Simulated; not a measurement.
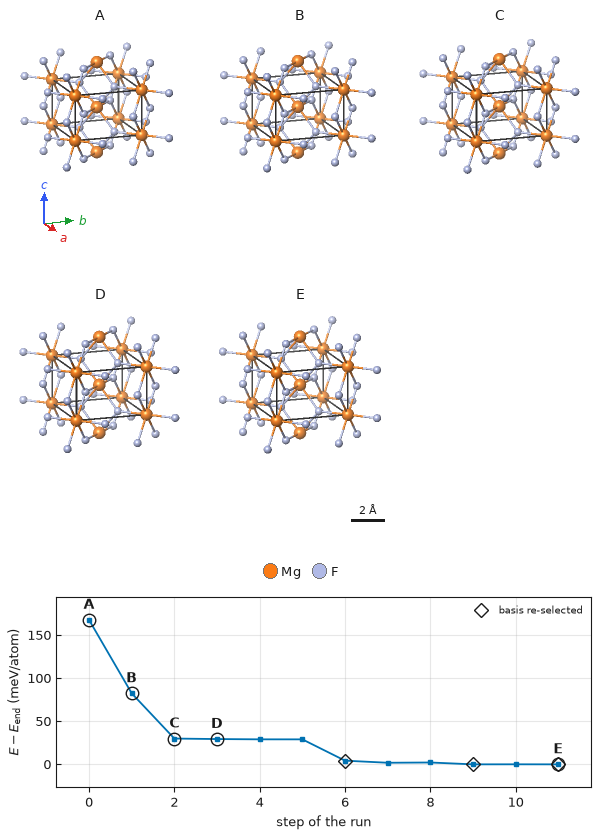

Frames of a relaxation of crystalline MgF$_{2}$ (built on the rutile type), marked on the history of the run. The picture is a ball-and-stick view of the cell of the calculation, seen slightly off an axis.

Theory: DFT, PBEsol, plane waves, PAW. Set-up: plane-wave cutoff 420 eV; k-point mesh 6 × 6 × 8; occupations fermi dirac; smearing width 0.03 eV; no spin polarisation; cell and atoms relaxed; force threshold 0.01 eV/Å; at most 120 steps.

Question: What happens along the run?

Answer: After 8 accepted moves (11 points after the start) the energy has fallen by 168 meV per atom. Largest force component: 0.45 eV/Å at the start, under 0.0001 eV/Å at the end. Pressure: 31.66 GPa at the start and 0.01 GPa at the end. The SCF was repeated 3 times at an unchanged geometry on a basis and grid sized afresh for the cell, which shifted the energy by 24.7 meV per atom at most. The largest moves relative to the cell, 0.011 Å, are those of F atoms. Mg stays in place. The volume changes by +22.4 %, with a = b 4.337 → 4.639 Å (+7.0 %), c 2.863 → 3.062 Å (+7.0 %). Among the contacts that change: F–Mg 1.865 → 2.002 Å. The space group stays P4_2/mnm (No. 136). Cost: 23 s on 2 threads of AMD EPYC 7R13 Processor (Zen 3), on a shared host, peak memory 0.58 GiB. Energy changes below include the shifts from bases selected anew. From step 0 to 1: volume +6.3 %, energy −85.2 meV per atom. From step 1 to 2: volume +9.5 %, energy −52.5 meV per atom. From step 2 to 3: volume +1.7 %, energy −0.6 meV per atom. From step 3 to 11: volume +3.4 %, energy −29.4 meV per atom.

```
step  E − E(0), meV/atom  largest force component, eV/Å  pressure, GPa  volume, Å³/atom                      note
   0                0.00                         0.4467          31.66            8.975                          
   1              -85.23                         0.2643          18.39            9.544                          
   2             -137.73                         0.0485           2.37           10.449                          
   3             -138.31                         0.0247          -0.31           10.623                          
   4             -138.64                         0.0262          -0.02           10.600                          
   5             -138.67                         0.0007          -0.01           10.603                          
   6             -163.39                         0.0042           3.74           10.603  same geometry, new basis
   7             -165.81                         0.0005           0.75           10.893                          
   8             -165.51                         0.0006           0.01           10.971                          
   9             -167.67                         0.0006           0.11           10.971  same geometry, new basis
  10             -167.62                         0.0000           0.00           10.983                          
  11             -167.67                         0.0000           0.01           10.983  same geometry, new basis
```
